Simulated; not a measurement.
This input was run:

```yaml
crystal:
  lattice:
    - [4.49025951, 0.0, 0.0]
    - [-2.24512975, 3.8886788, 0.0]
    - [0.0, 0.0, 2.7588116]
  atoms:
    - { symbol: Mg, position: [0.0, 0.0, 0.0] }
    - { symbol: Se, position: [0.66666667, 0.33333333, 0.5] }
hamiltonian:
  xc: lda
  pseudopotentials: { kind: paw }
kpoints:
  mp_grid: { grid: [7, 7, 10] }
  band_path:
    path:
      - [[0.0, 0.0, 0.0], [0.5, 0.0, 0.0], [0.3333333333, 0.3333333333, 0.0], [0.0, 0.0, 0.0], [0.0, 0.0, 0.5], [0.5, 0.0, 0.5], [0.3333333333, 0.3333333333, 0.5], [0.0, 0.0, 0.5]]
      - [[0.5, 0.0, 0.5], [0.5, 0.0, 0.0]]
      - [[0.3333333333, 0.3333333333, 0.0], [0.3333333333, 0.3333333333, 0.5]]
    npoints: 14
scf:
  occupations: { method: fermi_dirac, width: 0.05 }
  n_extra_bands: 6
output:
  forces: true
  stress: true
  eigenvalues: true
  fatbands: true
  write_density: true
  write_potential: true
  elf: true
  volumetric_format: npy
```

System: MgSe, space group P-6m2, 2 atoms in the cell.

Level of theory: LDA, built-in PAW, no spin polarisation, no spin-orbit coupling, 7×7×10 k mesh, 420 eV cutoff, Fermi-Dirac smearing of 0.05 eV.

What will the band structure look like? The path is Γ–M–K–Γ–A–L–H–A|L–M|K–H.

A metal: 2 bands cross the Fermi level along this path. Bands cross the Fermi level on M–K, K–Γ, Γ–A, L–M and K–H, and not on Γ–M, A–L, L–H and H–A. At L the nearest levels lie 2.29 eV below and 0.44 eV above the Fermi level.

Spin-orbit coupling is left out, which matters for Se. The PAW data sets were made with another functional. The usual form of MgSe is rocksalt.

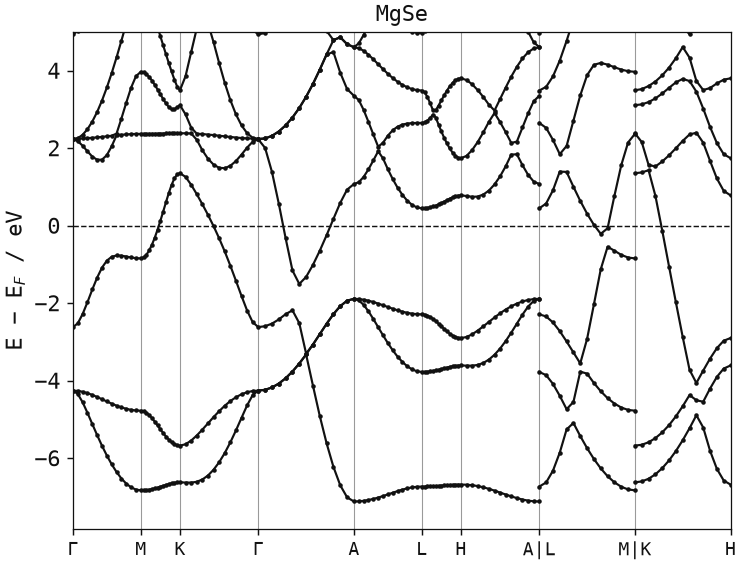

Band structure. Energies are counted from the Fermi level.

Timing: the LDA band structure behind this (2 atoms in its input) took 7.5 s on 2 threads of Arm Neoverse V1, with a peak memory of 0.34 GiB. The command was `dft run input.yaml --threads 2 --pin off --max-ram 5632MiB --backend cpu --events-out ev --progress --plain --runs-dir out`. The host was shared, so the time is rough. The program was a development build.
